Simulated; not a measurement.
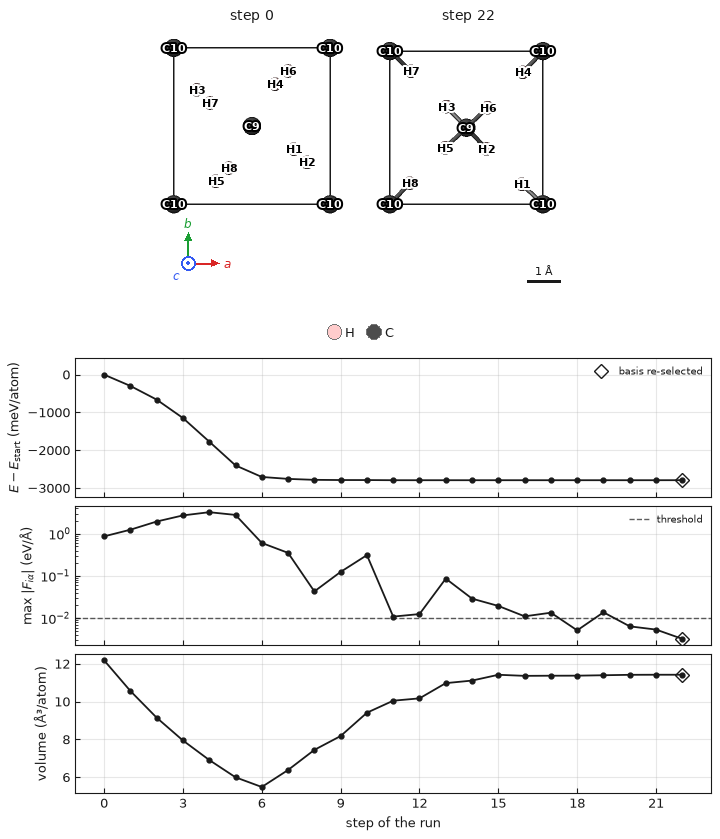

First and last geometry of a relaxation of crystalline H4C (built on the Pd4S-114 type type), with the history of the run. The picture is a ball-and-stick view of the cell of the calculation, seen along the c axis.

Theory: DFT, PBEsol, plane waves, PAW.

The input:
```yaml
crystal:
  lattice:
    - [4.81473241, 0.0, 0.0]
    - [0.0, 4.81473241, 0.0]
    - [0.0, 0.0, 5.2569721]
  atoms:
    - { symbol: H, position: [0.76813266, 0.35236268, 0.84217422] }
    - { symbol: H, position: [0.85236268, 0.26813266, 0.34217422] }
    - { symbol: H, position: [0.14763732, 0.73186734, 0.34217422] }
    - { symbol: H, position: [0.64763732, 0.76813266, 0.15782578] }
    - { symbol: H, position: [0.26813266, 0.14763732, 0.65782578] }
    - { symbol: H, position: [0.73186734, 0.85236268, 0.65782578] }
    - { symbol: H, position: [0.23186734, 0.64763732, 0.84217422] }
    - { symbol: H, position: [0.35236268, 0.23186734, 0.15782578] }
    - { symbol: C, position: [0.5, 0.5, 0.5] }
    - { symbol: C, position: [0.0, 0.0, 0.0] }
kpoints:
  mp_grid: { grid: [4, 4, 4] }
hamiltonian:
  xc: pbesol
scf:
  occupations: { method: fermi_dirac, width: 0.03 }
relax:
  f_tol: 0.01
  cell: {}
  max_steps: 120
output:
  write_density: true
  write_potential: true
  elf: true
  volumetric_format: npy
```

Launched with:
```bash
dft run input.yaml --threads 4 --pin off --max-ram 4608MiB --backend cpu --events-out ev --progress --plain --runs-dir out
```

What do the curves and the structures tell?

Answer. It converged. The largest moves relative to the cell, 1.15 Å, are those of 8 atoms (H1, H2, H3, H4 and others). H3 goes roughly along [2 −1 0]. C stays in place. The drawn cell changes as follows: a = b 4.815 → 4.715 Å (−2.1 %), c 5.257 → 5.139 Å (−2.2 %); the volume changes by −6.3 %. Some distances before and after: H1–C10 2.194 → 1.099 Å. New near contacts form, among them: H1–C10 (2.19 → 1.10 Å), H2–C9 (2.19 → 1.10 Å), H3–C9 (2.19 → 1.10 Å), H4–C10 (2.19 → 1.10 Å). The space group stays P-42_1c (No. 114). The energy falls by 2790 meV per atom in 21 accepted moves (22 points after the start). Largest force component: 0.87 eV/Å at the start, 0.0032 eV/Å at the end. Pressure: −21.25 GPa at the start and −0.04 GPa at the end. The SCF was repeated once at an unchanged geometry on a basis and grid sized afresh for the cell, which shifted the energy by 0.9 meV per atom at most.

Limits of the set-up: without a dispersion correction the spacing of layers or molecules that only dispersion holds together is unreliable.

Time and hardware: the PBEsol relaxation behind this (10 atoms in its input) took 20 s of wall time on 4 threads of Arm Neoverse V1, with a peak memory of 0.42 GiB. The host was shared, and the program was a development build.
